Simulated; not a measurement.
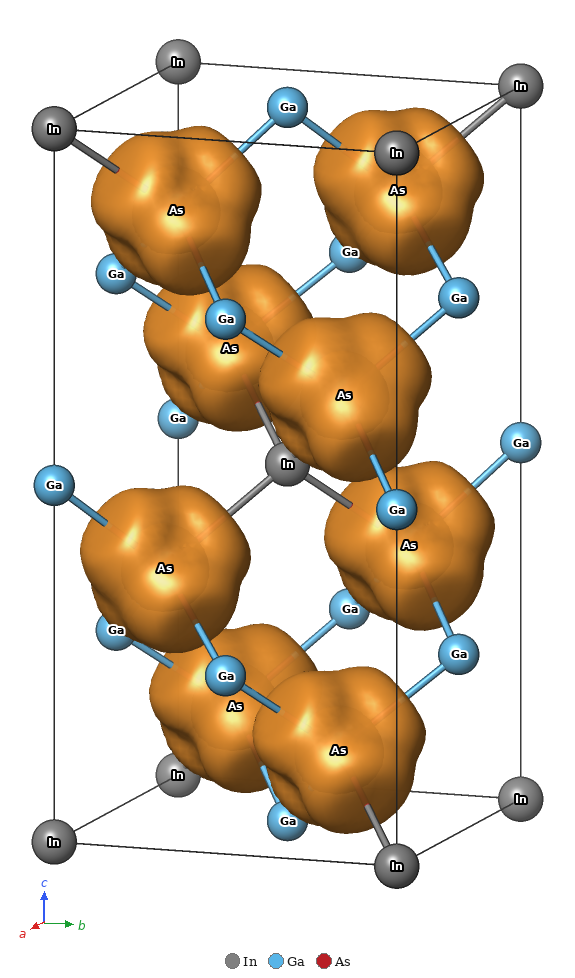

The picture shows: InGa$_{3}$As$_{4}$. Isosurface of the electron localisation function at 0.6 (orange), seen slightly off an axis. Core shells and regions of very low density are left out. Sticks mark near contacts.

Space group I-42m; a structure generated by program, which may or may not match a known phase; computed pressure about −4 GPa in this cell.

Theory: DFT LDA, scalar-relativistic, plane waves, PAW.

**Identify the bonds, lone pairs and shells in this picture.**

The ELF exceeds this value in eight regions on As in which the atom's valence shell and bonds are merged, counted in one cell of 16 atoms. Any copies at cell faces, edges or corners count once. Profiles from the grid: Ga–As (2.49 Å): the ELF peaks at about 0.75 between the atoms. In–As (2.65 Å): the ELF peaks at about 0.75 between the atoms.

Run time: the LDA single point behind this (8 atoms in its input) took 2.1 min on 4 threads of Intel Xeon 6975P-C (Granite Rapids), with a peak memory of 2.1 GiB. The host was shared, and the program was a development build.
